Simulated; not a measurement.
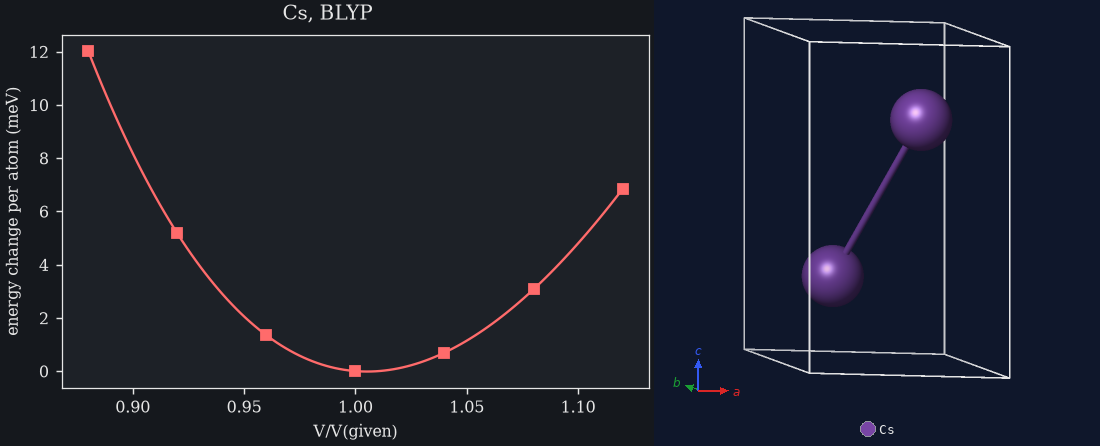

Plotted: energy change per atom against V/V(given) for Cs, space group P6_3/mmc (No. 194). The conventional cell is drawn beside the plot.

The given structure:
```cif
data_structure
_symmetry_space_group_name_H-M 'P 1'
_symmetry_Int_Tables_number 1
_cell_length_a 5.6078
_cell_length_b 5.6078
_cell_length_c 9.1702
_cell_angle_alpha 90.000
_cell_angle_beta 90.000
_cell_angle_gamma 120.000
_cell_volume 249.75
loop_
_atom_site_label
_atom_site_type_symbol
_atom_site_fract_x
_atom_site_fract_y
_atom_site_fract_z
_atom_site_occupancy
Cs1 Cs 0.33333 0.66667 0.25000 1
Cs2 Cs 0.66667 0.33333 0.75000 1
```

Computed with an electronic-structure code: plane-wave DFT, scalar-relativistic PAW made under PBE with cores redone for the functional, no dispersion; the given relaxed cell is scaled uniformly, energy at zero smearing counts from the unscaled cell, pressure at the given Fermi-Dirac smearing is positive in compression. Level: BLYP, no spin polarisation.

- wave cutoff: 420 eV
- smearing width: 0.1 eV
- k mesh: 8×8×4

V(given) is 124.87 Å³/atom.

From this curve and the settings, what does the calculation give for the pressure at the same points?

The pressure falls from 0.27 GPa at V/V(given) 0.88 to −0.14 GPa at 1.12, and changes sign near 1.01.

```tsv
V/V(given)	pressure (GPa)
0.88	0.27
0.92	0.17
0.96	0.08
1.00	0.01
1.04	-0.05
1.08	-0.10
1.12	-0.14
```

Timing: 7 timed runs behind this (BLYP equation of state; inputs of 2 atoms) needed 3.2 to 6.7 s of wall time each (median 4 s), on 2 threads of Intel Xeon Platinum 8259CL (Skylake/Cascade Lake). The hosts were shared, so the times are rough. The program was a development build.
